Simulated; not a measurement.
## Electronic structure of AlAs in real space

```xyz
4
Lattice="4.2047 0.0000 0.0000 -2.1024 3.6414 0.0000 0.0000 0.0000 5.7436" Properties=species:S:1:pos:R:3 pbc="T T T"
Al    0.0000    2.4276    1.4359
Al    2.1024    1.2138    4.3077
As    2.1024    1.2138    1.4359
As    0.0000    2.4276    4.3077
```

Space group P6₃/mmc; started from the h-MgO (five-fold) prototype, which need not be the ambient phase.

All numbers below come from an electronic-structure code, DFT, r2SCAN, plane waves, PAW.

The density is the valence pseudo-density of a PAW calculation; it isn't the true density close to the nuclei.

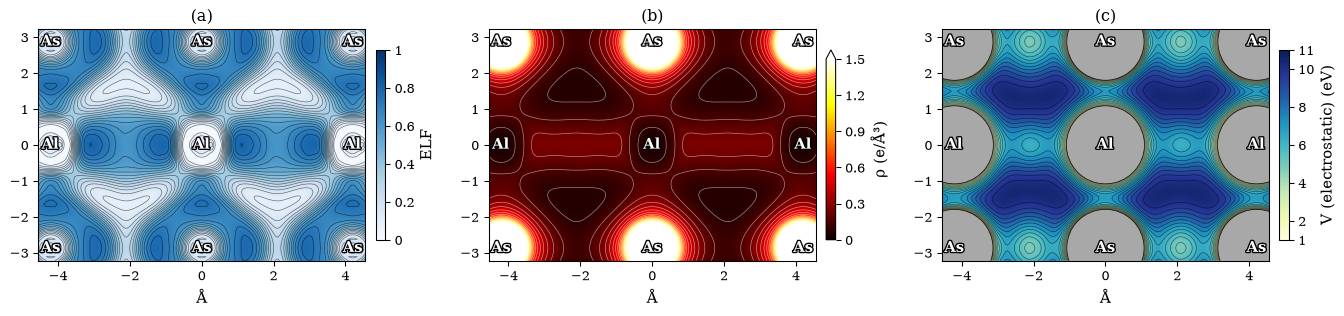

Figure 1. (a) electron localisation function; (b) valence pseudo-density; (c) electrostatic potential energy of an electron on the (100) plane of the conventional cell. Grey discs cover the atomic cores in the potential map.

**Interpret the plot.**

Atoms in the plane: Al and As. Between the atoms the lowest density in this plane is 0.05 e/Å³. Outside the cores the potential energy rises away from the atoms and is highest about 1.9 Å from the nearest atoms; its zero is arbitrary.

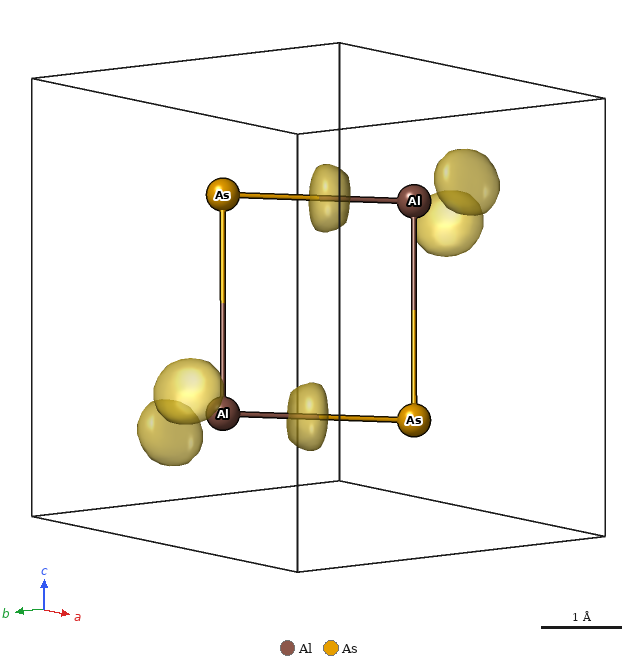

Figure 2. Isosurface of the ELF at 0.85 (yellow), seen at an oblique angle. Only the valence region is drawn (cores and ρ < 0.01 e/Å³ removed). Sticks mark near contacts.

**Identify the bonds, lone pairs and shells in this picture.**

The surface consists of six regions between bonded Al–As atoms (shared pairs), counted in one cell of 4 atoms. Any copies at cell faces, edges or corners count once. Profiles from the grid: Al–As (2.43 Å): the ELF peaks at about 0.90 between the atoms.

The r2SCAN relaxation behind this (4 atoms in its input) took 54 s on 2 threads (processor not recorded). Command: `dft run input.yaml --threads 2 --pin off --max-ram 2211MiB --backend cpu --events-out ev --progress --plain --runs-dir out`. The program was a development build.
